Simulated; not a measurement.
**ZrSe$_{2}$: single-point calculation**

The run: single-point calculation of ZrSe$_{2}$ (P-3m1, 3 atoms in the cell). Method and program: DFT, PBE, plane waves, PAW, no spin polarisation.

The structure was built on a prototype by a generator; it need not be a known phase. Some settings of this run were made unusual or wrong on purpose. Figures and captions count atoms from 1; the log counts them from 0 in places.

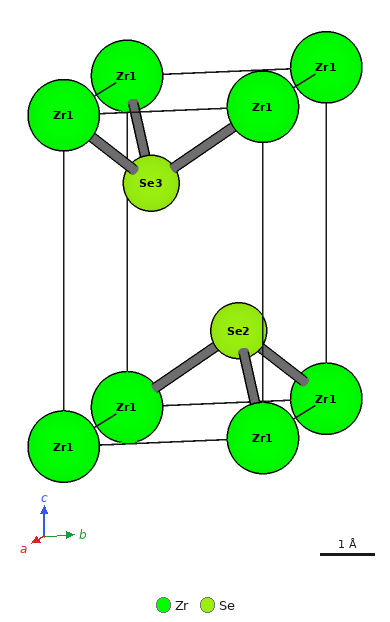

*The structure as given in the input (ball-and-stick view of the cell of the calculation, seen slightly off an axis; atoms are numbered from 1 in the order of the input). An atom can appear more than once, as a periodic image.*

Near neighbours in the periodic cell (some may lie outside the picture): Zr has 6 Se at 2.70 Å; Se has 3 Zr at 2.70 Å.

**What the run reported**

```csv
quantity,value
outcome,converged
space group (tolerance 0.01 Å),P-3m1 (164)
electrons treated,44
free energy,−15116.4355 eV
Fermi energy,9.871 eV
pressure,24.17 GPa
largest force (length of the vector),4.163 eV/Å
hardware,"4 threads of Arm Neoverse V2, 24 GiB of memory available, shared host"
peak memory,0.3 GiB
```

A setting was made wrong on purpose: one k-point for a small cell (`kpoints.mp_grid.grid`). One point cannot sample the zone of a small cell. The program still converged; that alone doesn't make its numbers results for the intended system.

**Input file**
```yaml
crystal:
  lattice:
    - [3.773411074112, 2.857994922264e-11, 7.098757415102e-19]
    - [-1.886705537081, 3.267869849088, -1.419751483039e-18]
    - [1.145176903775e-18, -1.983504580993e-18, 6.272962281324]
  atoms:
    - { symbol: Zr, position: [-9.073244266851e-36, -9.724673896047e-36, 1.957702525385e-35] }
    - { symbol: Se, position: [0.3333333333333, 0.6666666666667, 0.2534160671809] }
    - { symbol: Se, position: [0.6666666666667, 0.3333333333333, 0.7465839328191] }
basis:
  ecutwfc: 420
  ecutrho_ratio: 4
kpoints:
  mp_grid: { grid: [1, 1, 1] }
hamiltonian:
  xc: pbe
scf:
  occupations: { method: gaussian, width: 0.05 }
  max_iter: 60
output:
  forces: true
  stress: true
```

Launched with:
```bash
dft run input.yaml --threads 4 --pin off --max-ram 8192MiB --backend cpu --events-out ev --progress --plain --runs-dir out
```

**Log**
```
Engine: dft, aarch64-unknown-linux-gnu
Pseudopotentials: kind: paw
Pseudopotential: Zr, paw, valence charge 12, recommended cutoff 420 eV (normal), Zr.paw
Pseudopotential: Se, paw, valence charge 16, recommended cutoff 420 eV (normal), Se.paw
Functional definition: PBE
  parameter kappa = 0.804
  parameter beta = 0.06672455060314922
  exchange = pbe_x(kappa = kappa, mu = beta*pi^2/3)
  correlation = pbe_c(beta = beta)
Crystal: 3 atoms, lattice volume = 77.352 Å³
Basis set: ecut = 420 eV, 1521 PW (Γ), exchange–correlation on 54×54×90 points (8 copies of the dense FFT grid, shifted against one another)
Bands: 26, of which v1, the nominal top of the filled ones, is band 22 counted from 1 (21 counted from 0)
Symmetry: 12 space group operations
Space group: P-3m1 (ITA 164), of the structure as read, at distance tolerance 4.3e-5 Å
k-points: 1
Non-local potential: Zr, projectors of the file, l = 0: 3, l = 1: 2, l = 2: 2, l = 3: 2
Non-local potential: Se, projectors of the file, l = 0: 2, l = 1: 2, l = 2: 3, l = 3: 1
PAW form: soft (Blöchl's): semilocal exchange-correlation on the pseudo side does not see the compensation charge
PAW one-centre angular grid: Zr, 590 points (default); XC on 64 Gauss nodes
PAW one-centre angular grid: Se, 590 points (default); XC on 64 Gauss nodes
Initial density: superposition of atomic densities (neutral atoms: chi_scale 0, normalization atom), corrected by the library's trained network
Initial wavefunctions: pseudopotential atomic-orbital guess
Functional: x = pbe(κ = 0.804, μ = 0.2195149727645171), c = pbe(β = 0.06672455060314922)
SCF iter   1: F=—  HF=-15116.925622 eV  |F-HF|=—  |Δ(HF+E_count)|=         —  Δρ=4.34e-2  dr2=2.24e0  ethr=1.77e-3  ⟨swp⟩=5.0  Hψ=102  notcnv=0
preconditioner: auto → Resta (q_TF=auto, 2.483 Å⁻¹)  ε∞=8.1  [insulator: Δε(μ)=1.094 eV  Ē_g=6.355 eV  σ=0.050 eV  W_gap=1.00  n_scr=22 (ndim 8)  ℏωp=16.9 eV  f_vac=0.063  D(μ)=0.00/eV (n_scr^D=0)  ε∞_Penn≈8.1]
SCF iter   2: F=—  HF=-15116.504109 eV  |F-HF|=—  |Δ(HF+E_count)|=   4.22e-1  Δρ=2.61e-2  dr2=8.61e-1  ethr=1.77e-3  ⟨swp⟩=2.0  Hψ=43  notcnv=0
SCF iter   3: F=—  HF=-15116.428033 eV  |F-HF|=—  |Δ(HF+E_count)|=   7.61e-2  Δρ=7.41e-3  dr2=6.85e-2  ethr=1.77e-3  ⟨swp⟩=2.0  Hψ=38  notcnv=0
SCF iter   4: F=—  HF=-15116.428281 eV  |F-HF|=—  |Δ(HF+E_count)|=   2.48e-4  Δρ=3.16e-3  dr2=7.45e-3  ethr=1.56e-4  ⟨swp⟩=2.0  Hψ=51  notcnv=0
SCF iter   5: F=—  HF=-15116.435025 eV  |F-HF|=—  |Δ(HF+E_count)|=   6.74e-3  Δρ=6.53e-4  dr2=3.19e-4  ethr=1.69e-5  ⟨swp⟩=2.0  Hψ=46  notcnv=0
SCF iter   6: F=—  HF=-15116.435630 eV  |F-HF|=—  |Δ(HF+E_count)|=   6.06e-4  Δρ=1.66e-4  dr2=2.79e-5  ethr=7.24e-7  ⟨swp⟩=3.0  Hψ=47  notcnv=0
SCF iter   7: F=—  HF=-15116.435530 eV  |F-HF|=—  |Δ(HF+E_count)|=   1.01e-4  Δρ=5.11e-5  dr2=2.17e-6  ethr=6.34e-8  ⟨swp⟩=2.0  Hψ=47  notcnv=0
SCF iter   8: F=—  HF=-15116.435534 eV  |F-HF|=—  |Δ(HF+E_count)|=   4.03e-6  Δρ=1.39e-5  dr2=1.50e-7  ethr=4.93e-9  ⟨swp⟩=3.0  Hψ=54  notcnv=0
SCF iter   9: F=-15116.435534 eV  HF=-15116.435534 eV  |F-HF|=2.54e-8  |Δ(HF+E_count)|=   3.50e-7  Δρ=3.34e-6  dr2=9.48e-9  ethr=2.27e-10  ⟨swp⟩=5.0  Hψ=83  notcnv=0
SCF 1 converged in 9 iterations: F = -15116.435534 eV  dr2 = 9.48e-9
  greatest PAW one-centre occupation: 1.000 electrons in one spin orbital (limit 2), on the Se atom at site 1 (counted from 0), in its partial waves of l = 2
SCF converged after 9 iterations
Free energy (F): -15116.435534 eV
Harris-Foulkes:  -15116.435534 eV  (|F-HF|=2.54e-8)
Internal energy: -15116.435534 eV  (E = F + TS)
E sigma→0 (E₀):  -15116.435534 eV
Fermi energy:    9.870966 eV
--- Per-component energies (eV) ---
  E_band       = -839.677838
  E_kinetic    = 592.321933
  E_local      = -5922.132841  (includes V_loc(G=0)·N_el)
  E_nonlocal   = -1118.284372
  E_hartree    = 2818.942428
  E_xc         = -375.912129
  E_vxc        = -394.735175  (∫ρ·V_xc dr)
  E_paw        = -6772.764212  (= ΣΔE_a)
  E_vpaw       = 365.270083  (= ΣTr[D̂ρ^β])
  E_aug_tail   = -0.001177  (compensation charges beyond the density's cutoff)
  E_ewald      = -4338.605163
  E_smearing   = -0.000000  (= −TS)
  E_closure    = -0.000000  (closes the sum)
  Σ components = -15116.435534   (vs F -15116.435534, Δ=0.00e0)
--- Forces (eV/Å), atoms counted from 1 ---
  atom   1  Zr     0.00000000     0.00000000     0.00000000
  atom   2  Se     0.00000000    -0.00000000    -4.16335416
  atom   3  Se    -0.00000000     0.00000000     4.16335416
  max |Σ_I F_I| component: 5.39e-27 eV/Å
--- Stress (GPa, compression-positive) ---
       35.476167       0.000000       0.000000
        0.000000      35.476167       0.000000
        0.000000       0.000000       1.565541
  P = ⅓ Tr σ = 24.1726 GPa (241.726 kbar)
```

Run time: the run behind this (3 atoms in its input) took 0.3 s on 4 threads of Arm Neoverse V2. The machine was shared with other jobs. The program was a development build.
